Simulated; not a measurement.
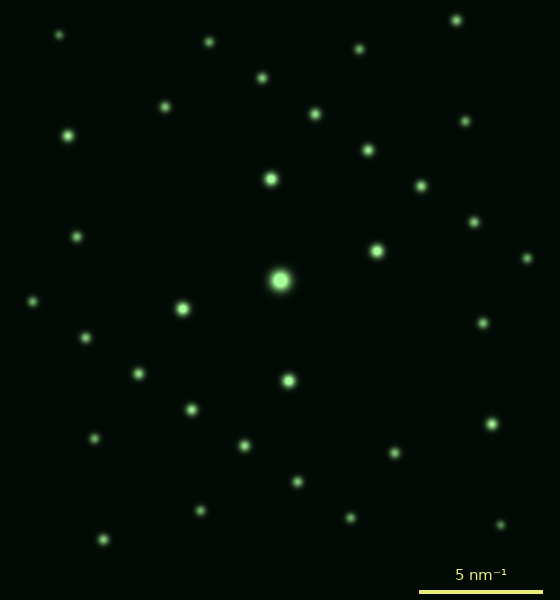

Kinematic zone-axis pattern, calculated for 200 keV electrons with B = 0.5 Å².

It belongs to Ge, space group Pm-3n (No. 223), a = 5.42 Å. Structure: the geometry relaxed with DFT PBE, scalar-relativistic, plane waves, PAW; the starting structure was generated, so it need not be a known form of this composition.

```cif
data_structure
_symmetry_space_group_name_H-M 'Pm-3n'
_symmetry_Int_Tables_number 223
_cell_length_a 5.4183
_cell_length_b 5.4183
_cell_length_c 5.4183
_cell_angle_alpha 90.000
_cell_angle_beta 90.000
_cell_angle_gamma 90.000
_cell_volume 159.07
loop_
_atom_site_label
_atom_site_type_symbol
_atom_site_symmetry_multiplicity
_atom_site_Wyckoff_symbol
_atom_site_fract_x
_atom_site_fract_y
_atom_site_fract_z
_atom_site_occupancy
Ge1 Ge 2 a 0.50000 0.50000 0.50000 1
Ge2 Ge 6 c 0.25000 0.00000 0.50000 1
```

Determine the zone axis from the geometry of the pattern.

Answer. The spots form a rectangular net whose two shortest vectors correspond to d = 3.83 Å and 3.13 Å, 90.0° apart. They index as 0 1 -1 (itself too weak to see) and -1 1 1 (itself extinct), so the zone axis is [211] (or an equivalent direction of <211>).

Which reflections of this zone are missing, and why?

Answer. A glide plane extinguishes reflections such as 1 -1 -1, 1 -3 1, 1 1 -3; reflections such as 1 -5 3, 1 3 -5, 3 -5 -1 are allowed by the space group but vanish because the atoms sit on special positions; reflections such as 0 1 -1, 0 2 -2, 0 3 -3 are allowed by the space group alone, but for these atoms absent or too weak to see. In a thicker crystal double diffraction can put intensity into those places emptied by glide planes or screw axes that lie on the net of the visible spots, but never into those emptied by centring.

List the strongest reflections.

Answer. Strongest reflections with d > 0.94 Å, one of each family (|F|² from tabulated Gaussian fits of the electron scattering factors, times a small damping for the curvature of the Ewald sphere):

| hkl | d (Å) | I (strongest = 100) |
| --- | --- | --- |
| 1 0 -2 | 2.423 | 100 |
| 0 4 -4 | 0.958 | 46 |
| 2 -2 -2 | 1.564 | 40 |
| 2 -1 -3 | 1.448 | 34 |
| 2 0 -4 | 1.212 | 22 |
| 1 2 -4 | 1.182 | 21 |

Run time: the PBE cell relaxation behind this (8 atoms in its input) took 80 s (wall time) on one thread (processor not recorded). The program was a development build.
